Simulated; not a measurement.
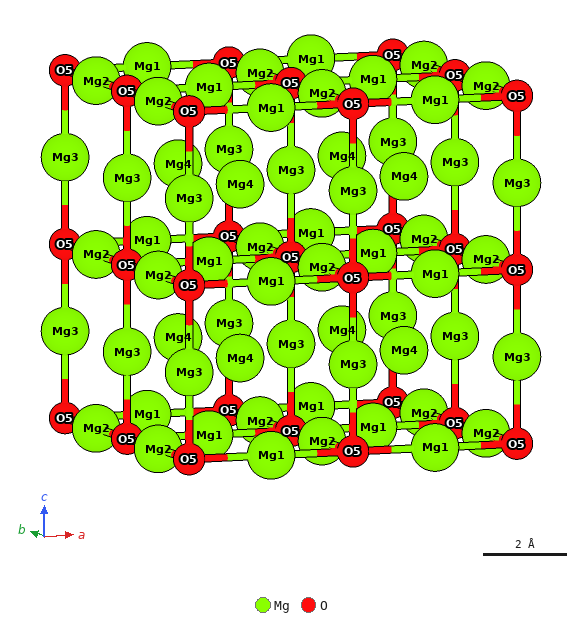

The structure as given in the input (ball-and-stick view of the cell of the calculation, repeated 2 × 2 × 2, seen slightly off an axis; atoms are numbered from 1 in the order of the input).

**Mg$_{4}$O: a changed input and its effect**

System: Mg$_{4}$O (Pm-3m, 5 atoms in the cell).
Method of the first run: DFT PBE, scalar-relativistic, plane waves, PAW, spin-polarised.

The structure was made by a generator, so it may or may not be a known phase. Text and figures count atoms from 1; the logs count them from 0 in places.

The input, the first run:
```yaml
crystal:
  lattice:
    - [4.22548695, 0.0, 0.0]
    - [0.0, 4.22548695, 0.0]
    - [0.0, 0.0, 4.22548695]
  atoms:
    - { symbol: Mg, position: [0.5, 0.0, 0.0] }
    - { symbol: Mg, position: [0.0, 0.5, 0.0] }
    - { symbol: Mg, position: [0.0, 0.0, 0.5] }
    - { symbol: Mg, position: [0.5, 0.5, 0.5] }
    - { symbol: O, position: [0.0, 0.0, 0.0], spin: 1.0 }
basis:
  ecutwfc: 420
kpoints:
  mp_grid: { grid: [4, 4, 4] }
hamiltonian:
  xc: pbe
scf:
  occupations: { method: gaussian, width: 0.1 }
  lower_state_search: "off"
output:
  forces: true
  stress: true
  eigenvalues: true
  populations: true
magnetization:
  spin_polarized: true
```

Launched with:
```bash
dft run input.yaml --threads 1 --pin off --max-ram 2048MiB --backend cpu --events-out ev --progress --plain --runs-dir out
```

Hardware: 1 thread of Intel Xeon @ 2.90GHz (Ice Lake), 16 GiB of memory available, shared host.

Output, shortened to warnings, some set-up lines, iterations and results (the first run):
```
WARN: the starting moments were not kept: the SCF closed with an absolute magnetisation of 2.8e-6 μB, where they sum to 1 μB in size (1 site). That is at most 0.1 of that sum. Measured as dr2_m measures the in/out step, that magnetisation stands 4.8e-13 eV from none, at or under the dr2_threshold of 1.0e-7 eV: it is no larger than a step whose dr2_m would equal this threshold. The system may hold …
Basis set: ecut = 420 eV, 1419 PW (Γ), exchange–correlation on 60×60×60 points (8 copies of the dense FFT grid, shifted against one another)
Symmetry: 48 space group operations
k-points: 10 of 64
Initial density: superposition of atomic densities (chi_scale 0.1, normalization cell, long waves kept (reshape's long-wave potential 0.07 eV rms))
[...]
SCF iter   1: F=—  HF=-8265.452478 eV  |F-HF|=—  |Δ(HF+E_count)|=         —  Δρ=7.55e-2 (↑7.55e-2 ↓2.91e-2)  dr2=9.46e0  dr2_m=4.68e-1  M=0.070 μB ∫|m|=0.369 μB  β_m=0.30  …
SCF iter   2: F=—  HF=-8264.122848 eV  |F-HF|=—  |Δ(HF+E_count)|=    1.33e0  Δρ=3.60e-2 (↑3.60e-2 ↓1.49e-2)  dr2=1.66e0  dr2_m=3.22e-1  M=0.016 μB ∫|m|=0.251 μB  β_m=0.30  …
SCF iter   3: F=—  HF=-8263.998741 eV  |F-HF|=—  |Δ(HF+E_count)|=   1.24e-1  Δρ=1.94e-2 (↑1.90e-2 ↓1.94e-2)  dr2=5.65e-1  dr2_m=1.98e-1  M=0.010 μB ∫|m|=0.181 μB  β_m=0.30  …
SCF iter   4: F=—  HF=-8263.863720 eV  |F-HF|=—  |Δ(HF+E_count)|=   1.35e-1  Δρ=1.80e-2 (↑1.09e-2 ↓1.80e-2)  dr2=8.39e-2  dr2_m=1.21e-1  M=0.004 μB ∫|m|=0.132 μB  β_m=0.30  …
SCF iter   5: F=—  HF=-8263.886778 eV  |F-HF|=—  |Δ(HF+E_count)|=   2.31e-2  Δρ=1.06e-2 (↑1.03e-2 ↓1.06e-2)  dr2=1.77e-2  dr2_m=6.90e-2  M=0.001 μB ∫|m|=0.107 μB  β_m=0.30  …
[... 6 lines ...]
SCF iter  12: F=—  HF=-8263.924536 eV  |F-HF|=—  |Δ(HF+E_count)|=   1.88e-7  Δρ=5.44e-6 (↑5.44e-6 ↓3.66e-6)  dr2=1.26e-7  dr2_m=4.14e-9  M=-0.000 μB ∫|m|=0.000 μB  β_m=0.87  …
SCF iter  13: F=-8263.924536 eV  HF=-8263.924536 eV  |F-HF|=4.77e-9  |Δ(HF+E_count)|=   6.96e-9  Δρ=1.13e-6 (↑9.38e-7 ↓1.13e-6)  dr2=7.60e-9  dr2_m=1.93e-10  M=0.000 μB …
SCF iter  14: F=-8263.924536 eV  HF=-8263.924536 eV  |F-HF|=3.67e-10  |Δ(HF+E_count)|=   2.46e-9  Δρ=5.46e-7 (↑5.46e-7 ↓3.30e-7)  dr2=3.61e-10  dr2_m=8.09e-11  M=0.000 μB …
SCF iter  15: F=-8263.924536 eV  HF=-8263.924536 eV  |F-HF|=1.82e-12  |Δ(HF+E_count)|=  7.13e-10  Δρ=8.99e-8 (↑8.99e-8 ↓7.62e-8)  dr2=1.41e-11  dr2_m=1.70e-12  M=0.000 μB …
SCF 1 converged in 15 iterations: F = -8263.924536 eV  dr2 = 1.41e-11
SCF converged after 15 iterations
Magnetization: 0.0000 μB (23.0000 up, 23.0000 down)
Absolute magnetization: 0.0000 μB (∫|ρ↑−ρ↓|, with the PAW one-centre terms)
Spin contamination: 0.0000 ħ² per cell (⟨S²⟩ above its minimum at these occupations)
Per-site moments (μB) at R_I (Å): [(3.0896318534560464e-8, 0.8715066834375), (3.089631860794938e-8, 0.8715066834375), (3.089631847598661e-8, 0.8715066834375), (6.858161376473147e-7, 1.2324965714161082), (1.3147210844689823e-7, 0.8715066834375)]
Free energy (F): -8263.924536 eV
Harris-Foulkes:  -8263.924536 eV  (|F-HF|=1.82e-12)
Internal energy: -8263.920675 eV  (E = F + TS)
E sigma→0 (E₀):  -8263.922606 eV
Entropy (-TS):   -0.003862 eV (-0.772 meV/atom)
Fermi energy:    8.355886 eV
--- Per-component energies (eV) ---
  E_band       = -1329.340145
  E_kinetic    = 484.804450
  E_local      = -6423.963421  (includes V_loc(G=0)·N_el)
  E_nonlocal   = 429.882595
  E_hartree    = 2285.833177
  E_xc         = -193.051490
  E_vxc        = -248.276384  (∫ρ·V_xc dr)
  E_paw        = -1325.705782  (= ΣΔE_a)
  E_vpaw       = -143.456021  (= ΣTr[D̂ρ^β])
  E_aug_tail   = 0.002450  (compensation charges beyond the density's cutoff)
  E_ewald      = -3521.722655
  E_smearing   = -0.003862  (= −TS)
  E_closure    = 0.000000  (closes the sum)
  Σ components = -8263.924536   (vs F -8263.924536, Δ=0.00e0)
--- Forces (eV/Å), atoms counted from 1 ---
  atom   1  Mg    -0.00000000    -0.00000000     0.00000000
  atom   2  Mg     0.00000000     0.00000000    -0.00000000
  atom   3  Mg     0.00000000    -0.00000000     0.00000000
  atom   4  Mg     0.00000000    -0.00000000    -0.00000000
  atom   5  O     -0.00000000     0.00000000    -0.00000000
  max |Σ_I F_I| component: 1.61e-28 eV/Å
--- Stress (GPa, compression-positive) ---
       10.564492       0.000000       0.000000
       -0.000000      10.564492       0.000000
        0.000000       0.000000      10.564492
  P = ⅓ Tr σ = 10.5645 GPa (105.645 kbar)
--- Löwdin populations: 5 sites ---
  site symbol       q [e]    m [muB]
     0     Mg      9.0994     0.0000
     1     Mg      9.0994     0.0000
     2     Mg      9.0994     0.0000
     3     Mg      9.4819     0.0000
     4      O      7.4415     0.0000
  spilling = 0.038661 (of n_electrons = 46.000000)
```

The input of the second run differs as follows (lines with − go, lines with + come):
```diff
-    - { symbol: O, position: [0.0, 0.0, 0.0], spin: 1.0 }
+    - { symbol: O, position: [0.0, 0.0, 0.0] }
-  populations: true
-magnetization:
-  spin_polarized: true
```

What does this change do to the results?

The energy is the same within 0.01 meV per atom. The SCF takes 7 iterations against 15. The two runs start from different initial densities, which also moves the count.

Output, shortened to warnings, some set-up lines, iterations and results (the second run):
```
Basis set: ecut = 420 eV, 1419 PW (Γ), exchange–correlation on 60×60×60 points (8 copies of the dense FFT grid, shifted against one another)
Symmetry: 48 space group operations
k-points: 10 of 64
Initial density: superposition of atomic densities (neutral atoms: chi_scale 0, normalization atom), corrected by the library's trained network
[...]
SCF iter   1: F=—  HF=-8263.925002 eV  |F-HF|=—  |Δ(HF+E_count)|=         —  Δρ=1.79e-3  dr2=2.23e-3  ethr=1.77e-3  ⟨swp⟩=6.4  Hψ=1275  notcnv=0
SCF iter   2: F=—  HF=-8263.924792 eV  |F-HF|=—  |Δ(HF+E_count)|=   2.10e-4  Δρ=1.17e-3  dr2=1.00e-3  ethr=4.85e-6  ⟨swp⟩=1.5  Hψ=420  notcnv=0
SCF iter   3: F=—  HF=-8263.924954 eV  |F-HF|=—  |Δ(HF+E_count)|=   1.62e-4  Δρ=3.88e-4  dr2=4.21e-5  ethr=2.17e-6  ⟨swp⟩=2.0  Hψ=439  notcnv=0
SCF iter   4: F=—  HF=-8263.924544 eV  |F-HF|=—  |Δ(HF+E_count)|=   4.09e-4  Δρ=1.75e-4  dr2=9.96e-6  ethr=9.15e-8  ⟨swp⟩=2.0  Hψ=474  notcnv=0
SCF iter   5: F=—  HF=-8263.924540 eV  |F-HF|=—  |Δ(HF+E_count)|=   4.09e-6  Δρ=1.13e-4  dr2=4.09e-6  ethr=2.16e-8  ⟨swp⟩=2.0  Hψ=500  notcnv=0
SCF iter   6: F=—  HF=-8263.924538 eV  |F-HF|=—  |Δ(HF+E_count)|=   2.27e-6  Δρ=6.66e-5  dr2=1.01e-6  ethr=8.90e-9  ⟨swp⟩=2.7  Hψ=446  notcnv=0
SCF iter   7: F=-8263.924536 eV  HF=-8263.924537 eV  |F-HF|=7.18e-8  |Δ(HF+E_count)|=   1.55e-6  Δρ=1.23e-5  dr2=3.47e-8  ethr=2.17e-10  ⟨swp⟩=5.6  Hψ=1238  notcnv=0
SCF 1 converged in 7 iterations: F = -8263.924536 eV  dr2 = 3.47e-8
SCF converged after 7 iterations
Free energy (F): -8263.924536 eV
Harris-Foulkes:  -8263.924537 eV  (|F-HF|=7.18e-8)
Internal energy: -8263.920675 eV  (E = F + TS)
E sigma→0 (E₀):  -8263.922606 eV
Entropy (-TS):   -0.003862 eV (-0.772 meV/atom)
Fermi energy:    8.355898 eV
--- Per-component energies (eV) ---
  E_band       = -1329.325829
  E_kinetic    = 484.805787
  E_local      = -6423.954892  (includes V_loc(G=0)·N_el)
  E_nonlocal   = 429.880722
  E_hartree    = 2285.827339
  E_xc         = -193.052044
  E_vxc        = -248.277111  (∫ρ·V_xc dr)
  E_paw        = -1325.707381  (= ΣΔE_a)
  E_vpaw       = -143.450768  (= ΣTr[D̂ρ^β])
  E_aug_tail   = 0.002450  (compensation charges beyond the density's cutoff)
  E_ewald      = -3521.722655
  E_smearing   = -0.003862  (= −TS)
  E_closure    = 0.000000  (closes the sum)
  Σ components = -8263.924536   (vs F -8263.924536, Δ=0.00e0)
--- Forces (eV/Å), atoms counted from 1 ---
  atom   1  Mg    -0.00000000    -0.00000000     0.00000000
  atom   2  Mg     0.00000000    -0.00000000    -0.00000000
  atom   3  Mg     0.00000000     0.00000000    -0.00000000
  atom   4  Mg     0.00000000    -0.00000000     0.00000000
  atom   5  O     -0.00000000     0.00000000     0.00000000
  max |Σ_I F_I| component: 7.59e-29 eV/Å
--- Stress (GPa, compression-positive) ---
       10.564615       0.000000       0.000000
        0.000000      10.564615       0.000000
        0.000000       0.000000      10.564615
  P = ⅓ Tr σ = 10.5646 GPa (105.646 kbar)
```

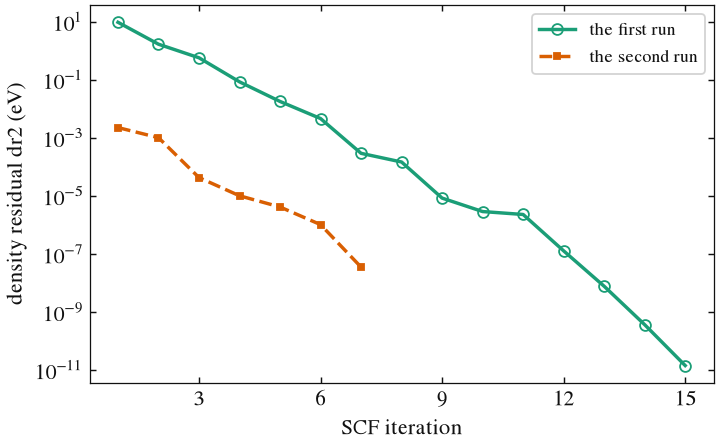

Convergence of the two runs: density residual dr2 against the SCF iteration. The first run takes 15 iterations in all, and the second run takes 7.

The two runs side by side:

| quantity | the first run | the second run |
| --- | --- | --- |
| outcome | converged | converged |
| free energy per atom (eV) | −1652.7849 | −1652.7849 |
| energy per atom, smearing taken to zero (eV) | −1652.7845 | −1652.7845 |
| gap on the mesh (eV) | 0.00 | 0.00 |
| net moment of the cell (μB) | 0.00 | – |
| absolute moment of the cell (μB) | 0.00 | – |
| pressure (GPa) | 10.56 | 10.56 |
| largest force (eV/Å) | 0.000 | 0.000 |
| SCF iterations | 15 | 7 |
| irreducible k-points | 10 | 10 |
| plane waves at Γ | 1419 | 1419 |
| wall time (shared host) | 3.2 s | 1.1 s |

For both runs: The cell is under a pressure of 10.6 GPa at this level, so it is not at its volume of zero pressure. For the first run: Warnings: starting moments were lost or changed.
